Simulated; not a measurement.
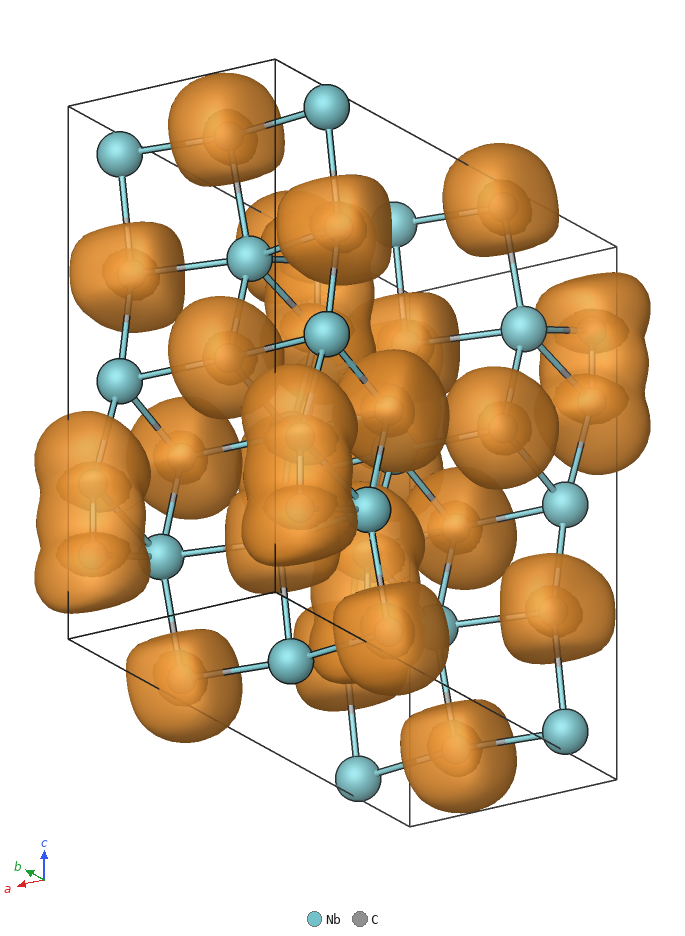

Figure. Nb$_{3}$C$_{5}$. Isosurface of the electron localisation function at 0.65 (orange), seen at an oblique angle. Only the valence region is drawn (cores and ρ < 0.01 e/Å³ removed). Sticks mark near contacts.

Space group Cmcm; a generated structure, not necessarily the stable one.

The calculation used DFT PBE, scalar-relativistic, plane waves, PAW.

Identify the bonds, lone pairs and shells in this picture.

Answer. The ELF exceeds this value in four regions between bonded C–C atoms and twelve regions wrapped around C (the valence shell of each), counted in one cell of 32 atoms. Any copies at cell faces, edges or corners count once.

Values along some short contacts:
C–C (1.30 Å): the ELF peaks at about 0.90 between the atoms. Nb–C (2.11 Å): the ELF peaks at about 0.80 in the valence shell of C, 0.6 Å from its nucleus, and is about 0.30 at the midpoint.

Does the calculation make it a metal, or give it a gap?

Answer. It is gapless in this calculation (a metal or semimetal).

Run time: the PBE cell relaxation behind this (16 atoms in its input) took 13 min on one thread of Arm Neoverse V2, with a peak memory of 0.96 GiB. The command was `dft run input.yaml --threads 1 --pin off --max-ram 2560MiB --backend cpu --events-out ev --progress --plain --runs-dir out`. The host was shared, and the program was a development build.
